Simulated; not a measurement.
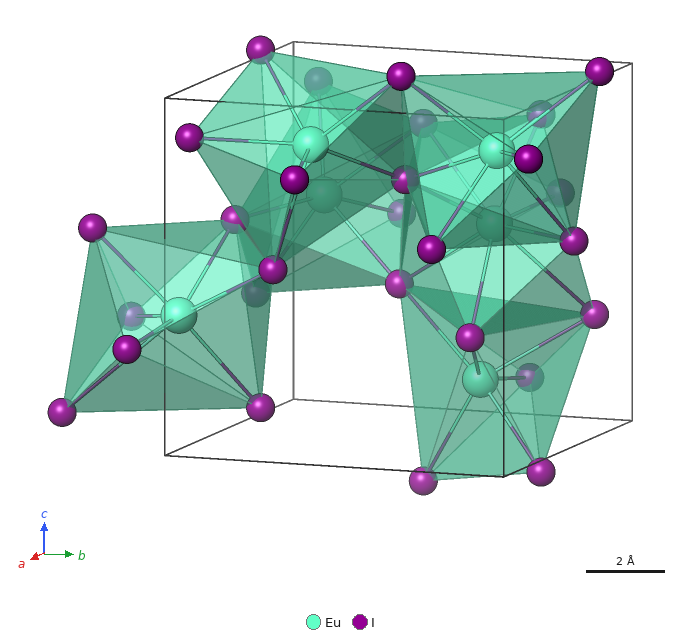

**Figure 1.** The structure as given in the input (polyhedral view of the cell of the calculation, seen slightly off an axis; polyhedra are completed across the faces of the cell). An atom can appear more than once, as a periodic image.

Density-of-states calculation, with input and output: EuI$_{2}$ (part 1 of 2)

The run: density-of-states calculation of EuI$_{2}$ (disordered cell, 18 atoms in the cell). Method and program: DFT PBE, scalar-relativistic, plane waves, PAW, spin-polarised.

It belongs to a series of runs on one base structure; here: the glass on a finer mesh. Figures and captions count atoms from 1; the log counts them from 0 in places.

## Output
```
Warning: checkpoint.read: spin seed differs: saved 97f60ead3650…, current 8a83a269b486…; the loaded state replaces the seed-built initial guess (but the starting_ns of a DFT+U solve that opens without the state's occupation matrices), so the run may converge into the producing seed's basin, or, where the symmetry group that follows from this deck's starting moments and starting_ns does not hold the saved magnetisation, lose that magnetisation at its first build. Where atoms have moved since the state was saved, this difference can also decide whether moments are moved with them. A self-consistent run of this deck without the state starts from its starting moments and, under a DFT+U term, its starting_ns
Eu: projections on atomic orbitals take those of the free atom [Kr 4d10] 4f7 5s2 5p6 5d0 6s2, of charge +0.00 (hamiltonian.pseudopotentials.projection_atoms); the dataset's partial waves leave at most 1.0e-3 of an orbital's norm unspanned inside its sphere
scf.n_extra_bands = 126 over 153 filled bands (N_el = 306.0): the run solves 279 bands
Engine: dft, x86_64-unknown-linux-gnu
Pseudopotentials: kind: paw
Pseudopotential: Eu, paw, valence charge 17, recommended cutoff 420 eV (normal), Eu.paw
Pseudopotential: I, paw, valence charge 17, recommended cutoff 420 eV (normal), I.paw
Functional definition: PBE
  parameter kappa = 0.804
  parameter beta = 0.06672455060314922
  exchange = pbe_x(kappa = kappa, mu = beta*pi^2/3)
  correlation = pbe_c(beta = beta)
Crystal: 18 atoms, lattice volume = 821.470 Å³
Basis set: ecut = 420 eV, 15967 PW (Γ), exchange–correlation on 128×128×128 points (8 copies of the dense FFT grid, shifted against one another)
Bands: 279, of which v1, the nominal top of the filled ones, is band 153 counted from 1 (152 counted from 0)
Symmetry: 1 space group operations
Space group: P1 (ITA 1), of the structure as read, at distance tolerance 9.4e-5 Å
Magnetic group: BNS 1.1 (UNI 1), of the structure as read, at distance tolerance 9.4e-5 Å
k-points: 8
Non-local potential: Eu, projectors of the file, l = 0: 3, l = 1: 2, l = 2: 2, l = 3: 3
Non-local potential: I, projectors of the file, l = 0: 2, l = 1: 2, l = 2: 2, l = 3: 2
PAW form: soft (Blöchl's): semilocal exchange-correlation on the pseudo side does not see the compensation charge
PAW one-centre angular grid: Eu, 590 points (default); XC on 64 Gauss nodes
PAW one-centre angular grid: I, 590 points (default); XC on 64 Gauss nodes
Initial density: read from a saved state, or passed on in memory by an earlier SCF of this step, an earlier step, the calling program or the single point that the run made first
Starting moments: Σ|m| = 45.66 μB on 6 of 18 sites; this step starts from the density that it was given
Initial wavefunctions: pseudopotential atomic-orbital guess
Functional: x = pbe(κ = 0.804, μ = 0.2195149727645171), c = pbe(β = 0.06672455060314922)
iter 1 solved again at ethr=1.91e-6 eV; its pass at ethr=3.10e-3 eV (dr2=5.84e-3 eV) is discarded
SCF iter   1: F=—  HF=-142781.398061 eV  |F-HF|=—  |Δ(HF+E_count)|=         —  Δρ=4.00e-4 (↑4.00e-4 ↓2.79e-4)  dr2=5.67e-3  dr2_m=1.11e-4  M=42.000 μB ∫|m|=42.792 μB  β_m=0.30  ethr=1.91e-6  ⟨swp⟩=10.2  Hψ=34391  notcnv=0  defer=5
preconditioner: auto → Resta (q_TF=auto, 2.314 Å⁻¹)  ε∞=3.2  [insulator: Δε(μ)=0.975 eV  Ē_g=10.148 eV  σ=0.050 eV  W_gap=1.00  n_scr=170 (ndim 8)  ℏωp=15.2 eV  f_vac=0.186  D(μ)=0.00/eV (n_scr^D=0)  ε∞_Penn≈3.2]
spin=Collinear: Resta preconditioning applied to the charge; magnetization (m = ρ↑ − ρ↓) channel mixes plain (no charge-response kernel on spin).
SCF iter   2: F=—  HF=-142781.397611 eV  |F-HF|=—  |Δ(HF+E_count)|=   4.50e-4  Δρ=2.82e-4 (↑2.82e-4 ↓2.05e-4)  dr2=2.87e-3  dr2_m=5.12e-5  M=42.000 μB ∫|m|=42.791 μB  β_m=0.64  ethr=1.85e-6  ⟨swp⟩=1.0  Hψ=4968  notcnv=0  defer=4
SCF iter   3: F=—  HF=-142781.397610 eV  |F-HF|=—  |Δ(HF+E_count)|=   1.26e-6  Δρ=1.08e-4 (↑1.08e-4 ↓4.61e-5)  dr2=2.11e-4  dr2_m=1.59e-5  M=42.000 μB ∫|m|=42.791 μB  β_m=0.61  ethr=9.37e-7  ⟨swp⟩=2.0  Hψ=4164  notcnv=0  defer=4
SCF iter   4: F=—  HF=-142781.397649 eV  |F-HF|=—  |Δ(HF+E_count)|=   3.94e-5  Δρ=5.09e-5 (↑5.09e-5 ↓2.61e-5)  dr2=6.10e-5  dr2_m=3.19e-6  M=42.000 μB ∫|m|=42.790 μB  β_m=0.61  ethr=6.91e-8  ⟨swp⟩=2.3  Hψ=4782  notcnv=0  defer=4
SCF iter   5: F=—  HF=-142781.398213 eV  |F-HF|=—  |Δ(HF+E_count)|=   5.63e-4  Δρ=1.34e-5 (↑1.34e-5 ↓1.21e-5)  dr2=1.04e-5  dr2_m=5.06e-8  M=42.000 μB ∫|m|=42.790 μB  β_m=0.74  ethr=1.99e-8  ⟨swp⟩=2.0  Hψ=5073  notcnv=0  defer=4
SCF iter   6: F=—  HF=-142781.398225 eV  |F-HF|=—  |Δ(HF+E_count)|=   1.25e-5  Δρ=8.42e-6 (↑8.42e-6 ↓3.15e-6)  dr2=1.18e-6  dr2_m=1.05e-7  M=42.000 μB ∫|m|=42.791 μB  β_m=0.69  ethr=3.41e-9  ⟨swp⟩=2.0  Hψ=4618  notcnv=0  defer=4
SCF iter   7: F=—  HF=-142781.398226 eV  |F-HF|=—  |Δ(HF+E_count)|=   8.67e-7  Δρ=4.90e-6 (↑4.90e-6 ↓1.72e-6)  dr2=3.27e-7  dr2_m=3.66e-8  M=42.000 μB ∫|m|=42.790 μB  β_m=0.62  ethr=3.87e-10  ⟨swp⟩=2.0  Hψ=4719  notcnv=0  defer=4
SCF iter   8: F=-142781.398226 eV  HF=-142781.398226 eV  |F-HF|=1.07e-7  |Δ(HF+E_count)|=   2.08e-7  Δρ=1.08e-6 (↑1.08e-6 ↓8.90e-7)  dr2=4.78e-8  dr2_m=8.88e-10  M=42.000 μB ∫|m|=42.791 μB  ethr=3.27e-11  ⟨swp⟩=12.6  Hψ=23834  notcnv=0
SCF 1 converged in 8 iterations: F = -142781.398226 eV  dr2 = 4.78e-8
  greatest PAW one-centre occupation: 1.000 electrons in one spin orbital (limit 2), on the Eu atom at site 5 (counted from 0), in its partial waves of l = 0
SCF converged after 8 iterations
Magnetization: 42.0000 μB (174.0000 up, 132.0000 down)
Absolute magnetization: 42.7929 μB (∫|ρ↑−ρ↓|, with the PAW one-centre terms)
Spin contamination: 0.0521 ħ² per cell (⟨S²⟩ above its minimum at these occupations)
Per-site moments (μB) at R_I (Å): [(6.924218738868894, 1.3685624204036042), (6.9235238991132695, 1.3666906073757543), (6.903573153991897, 1.301346064792411), (6.916991766776043, 1.3299040138604523), (6.927621219512806, 1.3641302877194064), (6.906275487999823, 1.3041305691056886), (-0.027610210023976754, 1.334499483282956), (-0.02886010391797153, 1.3804819555050993), (-0.029001746912827007, 1.3956711459847482), (-0.02499099443553253, 1.301346064792411), (-0.027444109798067457, 1.3695735040165489), (-0.02552393085600939, 1.3685624204036042), (-0.028639381156630467, 1.3763296371688918), (-0.028782449828518276, 1.3299040138604523), (-0.029476912587231143, 1.3041305691056886), (-0.02610924852920345, 1.3625797604295997), (-0.026971033718514236, 1.356912591948619), (-0.029209924777193034, 1.3067546300862884)]
Free energy (F): -142781.398226 eV
Harris-Foulkes:  -142781.398226 eV  (|F-HF|=1.07e-7)
Internal energy: -142781.398226 eV  (E = F + TS)
E sigma→0 (E₀):  -142781.398226 eV
Fermi energy:    7.152185 eV
--- Per-component energies (eV) ---
  E_band       = -5175.697016
  E_kinetic    = 4350.541861
  E_local      = -42583.006709  (includes V_loc(G=0)·N_el)
  E_nonlocal   = 1812.582608
  E_hartree    = 20187.928682
  E_xc         = -2589.761639
  E_vxc        = -2746.809135  (∫ρ·V_xc dr)
  E_paw        = -96159.657304  (= ΣΔE_a)
  E_vpaw       = -6384.871490  (= ΣTr[D̂ρ^β])
  E_aug_tail   = -0.000109  (compensation charges beyond the density's cutoff)
  E_ewald      = -27800.025617
  E_smearing   = -0.000000  (= −TS)
  E_closure    = 0.000000  (closes the sum)
  Σ components = -142781.398226   (vs F -142781.398226, Δ=0.00e0)
--- Forces (eV/Å), atoms counted from 1 ---
  atom   1  Eu    -0.03471450     0.04657669    -0.00531391
  atom   2  Eu     0.03101310    -0.00987242     0.03738525
  atom   3  Eu     0.03315111    -0.01229532     0.00308242
  atom   4  Eu    -0.01378362     0.00365636    -0.02362704
  atom   5  Eu     0.04607272    -0.00265304     0.00659372
  atom   6  Eu    -0.03709324     0.08107570    -0.04616089
  atom   7  I     -0.07059950    -0.01276618    -0.01409401
  atom   8  I     -0.00373397     0.07217248     0.01091603
  atom   9  I      0.03735739    -0.00714589    -0.00322922
  atom  10  I     -0.01457774     0.02703665    -0.00041834
  atom  11  I      0.05968370    -0.03706207    -0.00108083
  atom  12  I     -0.03232512    -0.01681475    -0.02574901
  atom  13  I     -0.03536035    -0.03062485    -0.00812052
  atom  14  I      0.05073813    -0.03236624     0.02940120
  atom  15  I     -0.02920571     0.01724494     0.03001232
  atom  16  I      0.01622266     0.02164142     0.03509942
  atom  17  I      0.00131132    -0.05956752    -0.06739142
  atom  18  I     -0.00413364    -0.04828088     0.04272200
  max |Σ_I F_I| component: 4.49e-5 eV/Å
--- Stress (GPa, compression-positive) ---
        0.198289       0.086283      -0.576747
        0.086283      -0.177653      -0.129809
       -0.576747      -0.129809      -0.071724
  P = ⅓ Tr σ = -0.0170 GPa (-0.170 kbar)
--- Band table (eV; the first three rows and the last of 16) ---
  k-point 0 ↑: bands = ["-39.1700", "-39.1665", "-39.1641", "-39.1586", "-39.1362", "-39.1354", "-39.1295", "-39.1270", "-39.1237", "-39.1206", ... 69 levels left out ..., "-13.7931", "-13.7698", "-13.7670", "-13.7248", "-13.7217", "-7.0203", "-6.7797", "-6.7214", "-6.6409", "-6.5692", "-6.5549", "-6.4476", "-6.4389", "-6.3316", "-6.3135", "-6.2783", "-6.2485", "1.6975", "1.8290", "1.8598", "2.0427", "2.2913", "2.3390", "2.3907", "2.4448", "2.5669", "2.6027", "2.7237", "2.8389",
      "2.8750", "2.9368", "3.0196", "3.0995", "3.1452", "3.1905", "3.2892", "3.3344", "3.3543", "3.4527", "3.4930", "3.5847", "3.6183", "3.6916", "3.8216", "3.9154", "3.9340", "3.9955", "4.0900", "4.1853", "4.2336", "4.4090", "4.4189", "4.5790", "6.4234", "6.4323", "6.4346", "6.4444", "6.4462", "6.4533", "6.4597", "6.4661", "6.4672", "6.4696", "6.4719", "6.4788", "6.4808", "6.4891", "6.4913", "6.5022",
      "6.5104", "6.5174", "6.5234", "6.5256", "6.5282", "6.5334", "6.5360", "6.5426", "6.5447", "6.5558", "6.5583", "6.5650", "6.5739", "6.5808", "6.5879", "6.5895", "6.5908", "6.5946", "6.5997", "6.6029", "6.6139", "6.6175", "6.6251", "6.6339", "6.6491", "6.6525", "7.6415", "7.8885", "8.1504", "8.1697", "8.3039", "8.4797", "8.4846", "8.6263", "8.6627", "8.7645", "8.7906", "8.8677", "8.9355", "8.9817",
      "9.1246", "9.2021", "9.2284", "9.2587", "9.2818", "9.4045", "9.5337", "9.5846", "9.6336", "9.6791", "9.7595", "9.8938", "9.9593", "10.0400", "10.0914", "10.1627", "10.3216", "10.3771", "10.6407", "10.6988", "10.8514", "10.8837", "11.0397", "11.1635", "11.3723", "11.4383", "11.6181", "11.6952", "11.8249", "11.9590", "12.1062", "12.2502", "12.3216", "12.4490", "12.6025", "12.6150", "12.8108", "12.9235", "12.9626", "13.0190",
      "13.0668", "13.1902", "13.2660", "13.3162", "13.4029", "13.4354", "13.5092", "13.5835", "13.8131", "13.8992", "13.9180", "14.0282", "14.1067", "14.2030", "14.2466", "14.3970", "14.5631", "14.6981", "14.7358", "14.7719", "14.9339", "14.9760", "15.0811", "15.1118", "15.1922", "15.4030", "15.4520", "15.6268", "15.6824", "15.8148", "15.9481", "16.0034", "16.2002", "16.2166", "16.4460", "16.5163", "16.6404", "16.7239", "16.8433", "16.8900",
      "16.8947", "17.0475", "17.1037", "17.1922", "17.2552", "17.4086", "17.4723", "17.6009", "17.6830", "17.7444", "17.8204"]
  k-point 1 ↑: bands = ["-39.1700", "-39.1665", "-39.1641", "-39.1586", "-39.1362", "-39.1354", "-39.1295", "-39.1270", "-39.1237", "-39.1206", ... 69 levels left out ..., "-13.7939", "-13.7707", "-13.7671", "-13.7246", "-13.7225", "-6.9453", "-6.8405", "-6.7375", "-6.6572", "-6.5822", "-6.5525", "-6.4361", "-6.4165", "-6.3420", "-6.3342", "-6.2804", "-6.2224", "1.7594", "1.8462", "1.8901", "2.1859", "2.2209", "2.3196", "2.3859", "2.4953", "2.5459", "2.6078", "2.6623", "2.7845",
      "2.8785", "2.9969", "3.0534", "3.0771", "3.1401", "3.2016", "3.2594", "3.2982", "3.3255", "3.3707", "3.5415", "3.5431", "3.6335", "3.6635", "3.7502", "3.8201", "3.9261", "4.0229", "4.0725", "4.2106", "4.2489", "4.4134", "4.4559", "4.5145", "6.4209", "6.4293", "6.4322", "6.4447", "6.4471", "6.4566", "6.4579", "6.4637", "6.4664", "6.4697", "6.4739", "6.4809", "6.4879", "6.4952", "6.5002", "6.5050",
      "6.5096", "6.5115", "6.5162", "6.5223", "6.5267", "6.5328", "6.5374", "6.5425", "6.5458", "6.5522", "6.5621", "6.5663", "6.5713", "6.5818", "6.5831", "6.5873", "6.5921", "6.5929", "6.6024", "6.6057", "6.6134", "6.6169", "6.6217", "6.6293", "6.6507", "6.6537", "7.6602", "7.9783", "8.1556", "8.2014", "8.4046", "8.4198", "8.5311", "8.6405", "8.6808", "8.8013", "8.8608", "8.9276", "9.0030", "9.0844",
      "9.1638", "9.2330", "9.2527", "9.3347", "9.3457", "9.4067", "9.5015", "9.5518", "9.5726", "9.6616", "9.7508", "9.8974", "9.9353", "10.0520", "10.1455", "10.1984", "10.3157", "10.3571", "10.4074", "10.5636", "10.8110", "10.8840", "11.1196", "11.2830", "11.3451", "11.5682", "11.6098", "11.7129", "11.8295", "11.9378", "12.0481", "12.1199", "12.1645", "12.3482", "12.4860", "12.5461", "12.6375", "12.7374", "12.7902", "12.9852",
      "13.1281", "13.2237", "13.3264", "13.4254", "13.5094", "13.5731", "13.6053", "13.6463", "13.7974", "13.8612", "13.9693", "14.0082", "14.1653", "14.2295", "14.3050", "14.4542", "14.5409", "14.5826", "14.6808", "14.8305", "14.8591", "14.9502", "15.1166", "15.2004", "15.3522", "15.4188", "15.4499", "15.6098", "15.6580", "15.7495", "15.8295", "15.9406", "16.1113", "16.2046", "16.2604", "16.3335", "16.4486", "16.6921", "16.7642", "16.8310",
      "16.9977", "17.0028", "17.0323", "17.2102", "17.3113", "17.3580", "17.5321", "17.5985", "17.6685", "17.7078", "17.7711"]
```

The PBE single point behind this (18 atoms in its input) took 45 s on 8 threads of Intel Xeon 6975P-C (Granite Rapids), with a peak memory of 7.1 GiB. The command was `dft run input.yaml --threads 8 --pin off --max-ram 14336MiB --backend cpu --events-out ev --progress --plain --runs-dir out`. The host was shared with other jobs. The program was a development build.
